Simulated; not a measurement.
# Run report: SiC, band-structure calculation (part 2 of 2)

SiC (P6₃mc, 8 atoms in the cell); DFT, HSE06, plane waves, PAW, no spin polarisation; cutoff 420 eV, 6×6×2 k-mesh, fixed occupations. The structure was built on a prototype by a generator. The geometry comes from this level: r2SCAN.

Geometry of the input (Å; fractional positions):
```
3.0776  0.0000  0.0000
-1.5388  2.6652  0.0000
0.0000  0.0000  10.0767
Si 0.0000  0.0000  -0.0001
Si 0.3333  0.6667  0.2499
Si 0.0000  0.0000  0.4999
Si 0.6667  0.3333  0.7499
C  0.0000  0.0000  0.1873
C  0.3333  0.6667  0.4379
C  0.0000  0.0000  0.6873
C  0.6667  0.3333  0.9379
```

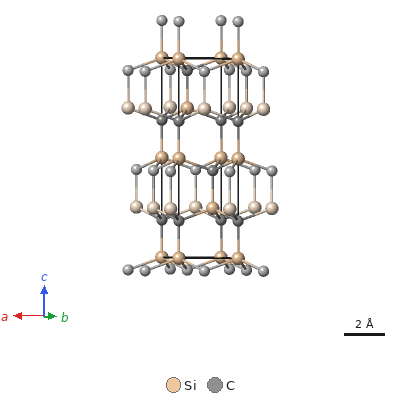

Fig. 1: The structure as given in the input (ball-and-stick view of the cell of the calculation, seen at an oblique angle; neighbours outside the cell are drawn fainter).

**What the program printed, continued**
```
SCF iter   1: F=—  HF=-3551.155645 eV  |F-HF|=—  |Δ(HF+E_count)|=         —  Δρ=2.12e-5  dr2=6.06e-7  ethr=1.89e-7  ⟨swp⟩=3.9  Hψ=787  notcnv=0
preconditioner: auto → none  [insulator: Δε(μ)=3.140 eV  Ē_g=13.091 eV  n_scr=6 (ndim 8)  ℏωp=23.1 eV  f_vac=0.000]
SCF iter   2: F=—  HF=-3551.155645 eV  |F-HF|=—  |Δ(HF+E_count)|=   6.10e-8  Δρ=8.72e-6  dr2=5.09e-8  ethr=1.52e-9  ⟨swp⟩=4.8  Hψ=1025  notcnv=0
SCF iter   3: F=—  HF=-3551.155645 eV  |F-HF|=—  |Δ(HF+E_count)|=   4.29e-8  Δρ=4.97e-6  dr2=6.00e-9  ethr=1.41e-10  ⟨swp⟩=4.9  Hψ=968  notcnv=0  defer=13
SCF iter   4: F=-3551.155645 eV  HF=-3551.155645 eV  |F-HF|=9.68e-10  |Δ(HF+E_count)|=   2.86e-9  Δρ=2.44e-6  dr2=1.41e-9  ethr=1.55e-11  ⟨swp⟩=2.7  Hψ=704  notcnv=0  defer=1
SCF 3 converged in 4 iterations: F = -3551.155645 eV  dr2 = 1.41e-9
  Residual-converged pass: ⟨swp⟩=3.0  Hψ=810  notcnv=0  max |occ|·‖R‖ = 8.5e-7 eV (tolerance 8.9e-7 eV)  dr2=1.42e-9  dr2_onsite=9.81e-11  max |Δocc| = 0.0e0
hybrid outer 2: dexx = +9.267e-8 eV, tail = 5.08e-9 eV, Δε = 9.16e-4 eV (about 2.25e-5 eV left of the loop's levels), ΔF = 1.37e-3 eV/Å (tail 1.32e-4)
the search or the solves at the SCF's close seem to have found levels that the self-consistency loop had missed (the run counts 1). By its estimate they hold under 1e-12 electrons; where the run keeps them, the occupations were computed again with them
NSCF: frozen V_eff on 7 k-points
hybrid SCF converged: 2 outer / 10 inner (+2 warm-up), last move |dexx| = 9.27e-8 eV, tail = 5.08e-9 eV
Stability not checked: this state was not tested for a lower state beside it, because the functional holds exact exchange (a hybrid, or Hartree-Fock), whose exchange loop this test does not read (fock_operator; see scf.lower_state_search)
Free energy (F): -3551.155645 eV
Frozen-core exchange: fock
Harris-Foulkes:  -3551.155645 eV  (|F-HF|=9.68e-10)
Internal energy: -3551.155645 eV  (E = F + TS)
E sigma→0 (E₀):  -3551.155645 eV
Fermi energy:    8.968141 eV
--- Per-component energies (eV) ---
  E_band       = 77.019016
  E_kinetic    = 543.236522
  E_local      = -414.593368  (includes V_loc(G=0)·N_el)
  E_nonlocal   = 202.253388
  E_hartree    = 129.411599
  E_xc         = -343.002838
  E_vxc        = -353.558857  (∫ρ·V_xc dr)
  E_exx        = -60.839519  (= α·E_x^exact, valence–valence)
  E_paw        = -2468.483068  (= ΣΔE_a)
  E_vpaw       = -37.462745  (= ΣTr[D̂ρ^β])
  E_aug_tail   = 0.000050  (compensation charges beyond the density's cutoff)
  E_ewald      = -1138.833075
  E_core_change = -0.305338  (= ΣΔE_core)
  E_smearing   = -0.000000  (= −TS)
  E_closure    = 0.000001  (closes the sum)
  Σ components = -3551.155645   (vs F -3551.155645, Δ=-4.55e-13)
--- Forces (eV/Å), atoms counted from 1 ---
  atom   1  Si    -0.00000000     0.00000000    -0.01741286
  atom   2  Si     0.00000000     0.00000000    -0.00466183
  atom   3  Si     0.00000000    -0.00000000    -0.01741286
  atom   4  Si     0.00000000    -0.00000000    -0.00466183
  atom   5  C      0.00000000    -0.00000000     0.01345201
  atom   6  C     -0.00000000     0.00000000     0.00861129
  atom   7  C     -0.00000000     0.00000000     0.01345201
  atom   8  C      0.00000000    -0.00000000     0.00861129
  max |Σ_I F_I| component: 2.28e-5 eV/Å
--- Stress (GPa, compression-positive) ---
       -1.048265       0.000000       0.000000
        0.000000      -1.048265      -0.000000
        0.000000      -0.000000      -1.372368
  P = ⅓ Tr σ = -1.1563 GPa (-11.563 kbar)
--- Band table (eV; the first three rows and the last of 14) ---
  k-point 0: bands = ["-8.1050", "-6.8238", "-6.7891", "-4.2551", "-0.4681", "4.1669", "4.2167", "7.6608", "7.6608", "8.1679", "8.1679", "8.3286", "8.3286", "8.9180", "8.9681", "8.9681", "15.2452", "15.8568", "16.5275", "16.5419", "17.2083", "17.2083"]
  k-point 1: bands = ["-7.7740", "-7.7740", "-5.3400", "-5.3400", "1.1682", "1.1682", "7.2982", "7.2982", "7.8194", "7.8194", "7.8194", "7.8194", "8.7421", "8.7421", "8.7421", "8.7421", "15.4647", "15.4647", "17.0075", "17.0075", "17.2979", "17.2979"]
  k-point 2: bands = ["-7.5837", "-6.3213", "-6.2838", "-3.8235", "0.0125", "4.1764", "4.2524", "5.3868", "6.3312", "6.4903", "6.8673", "7.3027", "7.6294", "7.6947", "8.5594", "8.6969", "14.8470", "15.5827", "15.8790", "17.0573", "17.4409", "17.7123"]
  k-point 13: bands = ["-3.1363", "-3.1363", "-3.0589", "-3.0589", "0.9152", "0.9152", "1.2383", "1.2383", "2.7114", "2.7114", "3.5045", "3.5045", "5.9786", "5.9786", "6.2988", "6.2988", "13.1774", "13.1774", "16.8908", "16.8908", "16.9239", "16.9239"]
```

**File bands.tsv**
```
# k_distance	band_0	band_1	band_2	band_3	band_4	band_5	band_6	band_7	band_8	band_9	band_10	band_11	band_12	band_13	band_14	band_15	band_16	band_17	band_18	band_19	band_20	band_21
# fermi_ev = 8.968141
# lock_threshold_ev = 1e-6
# [0, 0, 0] at k_distance = 0.000000
# [0.5, 0, 0] at k_distance = 1.178727
# [0.3333333333, 0.3333333333, 0] at k_distance = 1.859266
# [0, 0, 0.5] at k_distance = 3.255594
# [0.5, 0, 0.5] at k_distance = 4.434321
# [0.3333333333, 0.3333333333, 0.5] at k_distance = 5.114860
# [0, 0.5, 0] at k_distance = 5.863413
# levels_relative_to = fermi_ev
# free_energy_ev = -3551.155645
# largest_residual_norms_ev = 1.811e-4 3.359e-4 3.005e-4 2.144e-4 3.495e-4 6.735e-4 6.295e-4 5.004e-4 5.009e-4 4.891e-4 6.322e-4 6.537e-4 6.506e-4 5.356e-4 5.613e-4 7.966e-4 9.141e-4 9.215e-4 1.147e-3 1.482e-3 1.609e-3 1.667e-3
0.000000	-17.073093	-15.791991	-15.757198	-13.223197	-9.436236	-4.801200	-4.751462	-1.307311	-1.307311	-0.800198	-0.800198	-0.639512	-0.639512	-0.050186	0.000000	0.000000	6.277025	6.888639	7.559329	7.573767	8.240110	8.240110
1.178727	-13.375129	-12.790846	-12.533322	-11.740899	-9.355727	-9.022246	-7.712551	-7.262571	-5.337087	-4.437957	-3.570555	-2.613995	-2.591948	-2.430127	-1.715384	-1.235165	3.139812	3.291678	5.282844	5.852756	6.415245	6.934304
1.859266	-12.242509	-12.027887	-12.027887	-11.941674	-8.393551	-7.952865	-7.952865	-6.764169	-6.736254	-6.736254	-4.768749	-4.768749	-4.338837	-3.096597	-3.096597	-1.828839	4.975080	4.975080	6.324938	6.741738	6.741738	10.328291
3.255594	-16.742190	-16.742190	-14.308143	-14.308143	-7.799978	-7.799978	-1.669979	-1.669979	-1.148741	-1.148741	-1.148741	-1.148741	-0.225999	-0.225999	-0.225999	-0.225999	6.496531	6.496531	8.039313	8.039313	8.329723	8.329723
4.434321	-13.176869	-13.176869	-12.076290	-12.076290	-8.849236	-8.849236	-8.075670	-8.075670	-4.166325	-4.166325	-3.313093	-3.313093	-2.683123	-2.683123	-1.702097	-1.702097	3.578517	3.578517	5.261660	5.261660	7.300872	7.300872
5.114860	-12.104451	-12.104451	-12.027020	-12.027020	-8.052934	-8.052934	-7.729808	-7.729808	-6.256709	-6.256709	-5.463607	-5.463607	-2.989590	-2.989590	-2.669355	-2.669355	4.209290	4.209290	7.922638	7.922638	7.955798	7.955798
5.863413	-13.375129	-12.790846	-12.533322	-11.740899	-9.355727	-9.022246	-7.712551	-7.262571	-5.337087	-4.437957	-3.570555	-2.613995	-2.591948	-2.430127	-1.715384	-1.235165	3.139812	3.291678	5.282844	5.852756	6.415245	6.934304
```

**File rho_z.tsv**
```
# z_ang	rho[e/angstrom^3]
# format = dft-planar-average/11
# lattice	3.077555033	0.000000000	0.000000000
# lattice	-1.538777517	2.665240840	0.000000000
# lattice	0.000000000	0.000000000	10.076722783
# sites	8
# site	14	0.000000000	0.000000000	-0.001416450
# site	14	-0.000000000	1.776827227	2.518257483
# site	14	0.000000000	0.000000000	5.036944942
# site	14	1.538777517	0.888413613	7.556618874
# site	6	0.000000000	0.000000000	1.887202862
# site	6	-0.000000000	1.776827227	4.413088542
# site	6	0.000000000	0.000000000	6.925564254
# site	6	1.538777517	0.888413613	9.451449934
0.000000	4.158694e-1
0.139954	3.333506e-1
0.279909	2.716123e-1
0.419863	2.339067e-1
0.559818	2.160322e-1
0.699772	2.113743e-1
0.839727	2.163893e-1
0.979681	2.324997e-1
1.119636	2.637476e-1
1.259590	3.128646e-1
1.399545	3.781079e-1
1.539499	4.521768e-1
1.679454	5.247847e-1
1.819408	5.862457e-1
1.959363	6.244821e-1
2.099317	6.242807e-1
2.239272	5.795310e-1
2.379226	5.016248e-1
2.519181	4.119102e-1
2.659135	3.304526e-1
2.799090	2.696737e-1
2.939044	2.325819e-1
3.078999	2.149511e-1
3.218953	2.101975e-1
3.358908	2.148026e-1
3.498862	2.302173e-1
3.638817	2.605778e-1
3.778771	3.088723e-1
3.918726	3.737572e-1
4.058680	4.483490e-1
4.198634	5.224564e-1
4.338589	5.859371e-1
4.478543	6.261720e-1
4.618498	6.276600e-1
4.758452	5.839888e-1
4.898407	5.062546e-1
5.038361	4.158694e-1
5.178316	3.333506e-1
5.318270	2.716123e-1
5.458225	2.339067e-1
5.598179	2.160322e-1
5.738134	2.113743e-1
5.878088	2.163893e-1
6.018043	2.324997e-1
6.157997	2.637476e-1
6.297952	3.128646e-1
6.437906	3.781079e-1
6.577861	4.521768e-1
6.717815	5.247847e-1
6.857770	5.862457e-1
6.997724	6.244821e-1
7.137679	6.242807e-1
7.277633	5.795310e-1
7.417588	5.016248e-1
7.557542	4.119102e-1
7.697497	3.304526e-1
7.837451	2.696737e-1
7.977406	2.325819e-1
8.117360	2.149511e-1
8.257315	2.101975e-1
8.397269	2.148026e-1
8.537223	2.302173e-1
8.677178	2.605778e-1
8.817132	3.088723e-1
8.957087	3.737572e-1
9.097041	4.483490e-1
9.236996	5.224564e-1
9.376950	5.859371e-1
9.516905	6.261720e-1
9.656859	6.276600e-1
9.796814	5.839888e-1
9.936768	5.062546e-1
```

**Results in brief**

| quantity | value |
| --- | --- |
| outcome | converged |
| space group (tolerance 0.01 Å) | P6₃mc (186) |
| electrons treated | 32 |
| free energy | −3551.1556 eV |
| Fermi energy | 8.968 eV |
| gap on the k-point mesh | 3.14 eV |
| pressure | −1.16 GPa |
| largest force (length of the vector) | 0.017 eV/Å |
| hardware | 4 threads of Intel Xeon @ 2.90GHz (Ice Lake), 16 GiB of memory available, shared host |
| wall time | 51 s (CPU time 3 min) |
| peak memory | 1.2 GiB |

**Remarks**

The program warns: the exchange loop's threshold is looser than advised for the stress; the SCF threshold is looser than advised for the printed stress.
